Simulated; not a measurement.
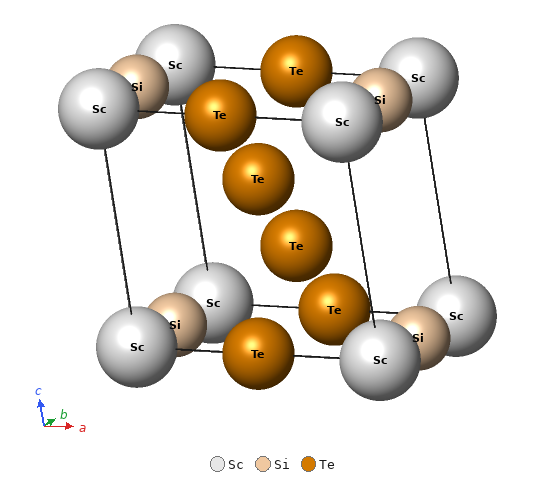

View slightly off an axis, drawn as a spheres-only model. Atoms at the boundary of the cell (the run's own, in a reduced setting) (the box) are drawn once for each face, edge or corner they touch.

```yaml
crystal:
  lattice:
    - [0.00000, 0.00000, 5.37604]
    - [-5.48664, 0.00000, 0.00000]
    - [2.74332, -5.58642, 0.00000]
  atoms:
    - { symbol: Sc, position: [0.00000, 0.00000, 0.00000] }
    - { symbol: Si, position: [0.00000, 0.50000, 0.00000] }
    - { symbol: Te, position: [0.50000, 0.00000, 0.00000] }
    - { symbol: Te, position: [0.50000, 0.33523, 0.67047] }
    - { symbol: Te, position: [0.50000, 0.66477, 0.32953] }
```

Level of theory and settings: unnamed code, DFT PBE, scalar-relativistic, plane waves, PAW, a cutoff energy of 420 eV, k-points about 0.16 Å⁻¹ apart, Gaussian smearing of 0.1 eV, no spin polarisation.

Question: What net charge does each kind of atom have (Bader)?

Answer: Sc +1.52 e; Si -0.47 e; Te -0.64 to -0.21 e.

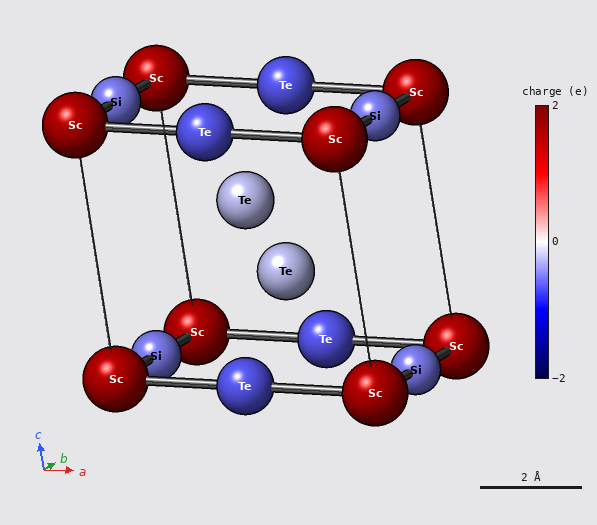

The atoms coloured by those charges.

The structure comes from a random cell made by a generator, so it need not be a real form of the compound. Earlier steps of the study may have refined or changed the cell and positions. It was run through an electronic-structure code as a DFT input.

Time and hardware: the PBE single point behind this (5 atoms in its input) took 2.2 min of wall time on one thread of Arm Neoverse V2, with a peak memory of 1.1 GiB. The command was `dft run input.yaml --threads 1 --pin off --max-ram 2560MiB --backend cpu --events-out ev --progress --plain --runs-dir out`. The host was shared with other jobs. The program was a development build.
